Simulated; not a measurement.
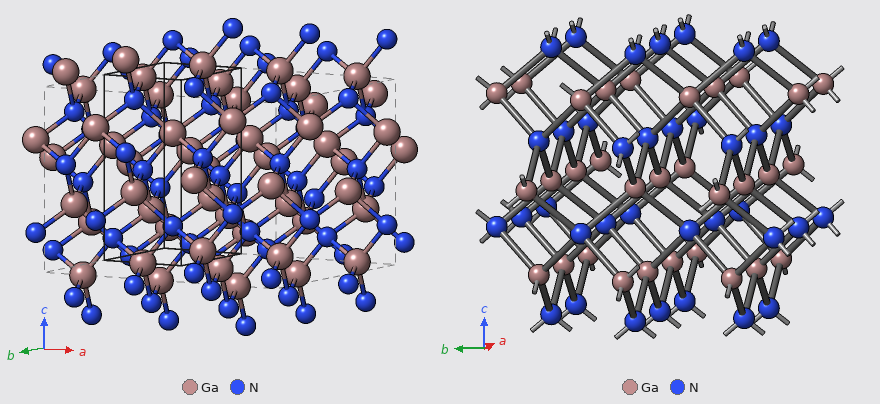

Left: the structure. Right: its underlying net. Nodes are coloured by element. Short stubs are edges that leave the cut-out.

GaN (space group P6_422, No. 181). Coordinates: the input geometry of an electronic-structure calculation (not necessarily at equilibrium); the starting structure was generated, so it need not be a known form of this composition.

Bonds are taken as Ga–N below 2.3 Å. The graph is simplified in the usual way: terminal and isolated atoms are pruned, two-connected atoms become edges.

The result is a uninodal 4-connected, three-periodic net: Ga and N are 4-connected nodes. It is the qtz net, known from quartz. It is a single net, without interpenetration.

```tsv
node	links	point symbol	coordination sequence
Ga and N	4	6⁴·8²	4 12 30 52 80
```

Cost: the PBE single point behind this (6 atoms in its input) took 2 min (wall time) on one thread of Arm Neoverse V1, with a peak memory of 0.47 GiB. The host was shared with other jobs. The program was a development build.
